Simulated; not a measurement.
WS

The calculation's input:

```
crystal:
  lattice:
    - [0.0, 2.4490622249, 2.4490622249]
    - [2.4490622249, 0.0, 2.4490622249]
    - [2.4490622249, 2.4490622249, 0.0]
  atoms:
    - { symbol: W, position: [0.0, 0.0, 0.0] }
    - { symbol: S, position: [0.5, 0.5, 0.5] }
basis:
  ecutwfc: 420
kpoints:
  mp_grid: { grid: [14, 14, 14] }
hamiltonian:
  xc: pbesol
scf:
  occupations: { method: gaussian, width: 0.1 }
output:
  forces: true
  stress: true
  eigenvalues: true
  write_density: true
  write_potential: true
  elf: true
  volumetric_format: npy
relax:
  adjacent_minimum: "off"
  f_tol: 0.01
  max_steps: 80
  cell: { stress_tol: 0.05 }
```

Command:

```sh
dft run input.yaml --threads 1 --pin off --max-ram 2560MiB --backend cpu --events-out ev --progress --plain --runs-dir out
```

Below, planes, directions and counts refer to the conventional cell (a = 4.90 Å, b = 4.90 Å, c = 4.90 Å, α = 90.00°, β = 90.00°, γ = 90.00°).

Space group Fm-3m; started from the rock salt prototype, which need not be the ambient phase.

Computed with DFT PBEsol, scalar-relativistic, plane waves, PAW.

In a PAW calculation such maps are meaningful between the atoms, not at the nuclei.

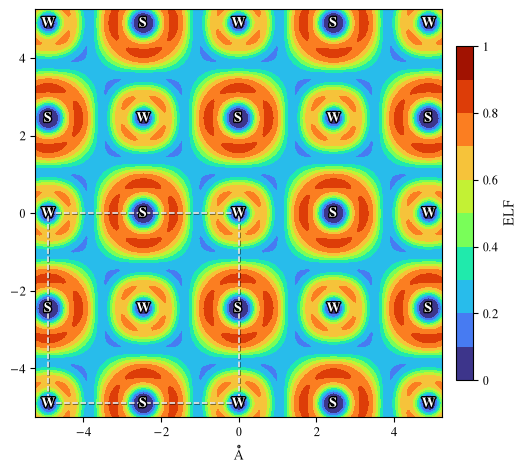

Figure 1. Electron localisation function on the (100) plane of the conventional cell.

Q: Interpret the plot.

A: The section cuts through W and S sites.
W–S (2.45 Å): the ELF peaks at about 0.80 in the valence shell of S, 0.8 Å from its nucleus, and is about 0.35 at the midpoint.
The features right at W lie inside the PAW spheres, where the map follows smoothed inner orbitals and isn't to be read closely.

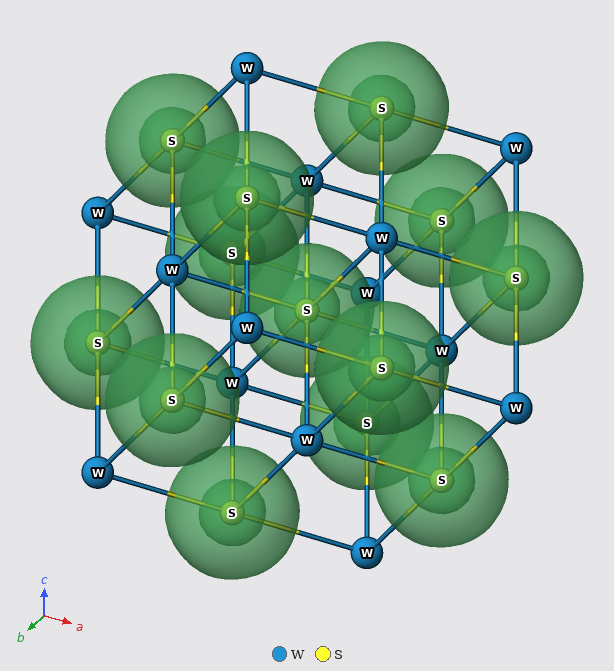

Figure 2. Isosurface of the ELF at 0.65 (green), seen at an oblique angle. Core shells and regions of very low density are left out. Sticks mark near contacts.

Q: Describe the localisation domains.

A: At this value the surface marks out four regions wrapped around S (the valence shell of each), counted in one cell of 8 atoms. Any copies at cell faces, edges or corners count once.

Q: Metal or insulator at this level of theory?

A: It has no gap at the Fermi level in this calculation; for some compounds with open d or f shells that is a failure of the functional, or of the magnetic order tried, and not a property.

Run time: a run of the PBEsol cell relaxation behind this (2 atoms in its input) needed 5.8 s of wall time on one thread of Intel Xeon 6975P-C (Granite Rapids), with a peak memory of 0.38 GiB. The host was shared, and the program was a development build.
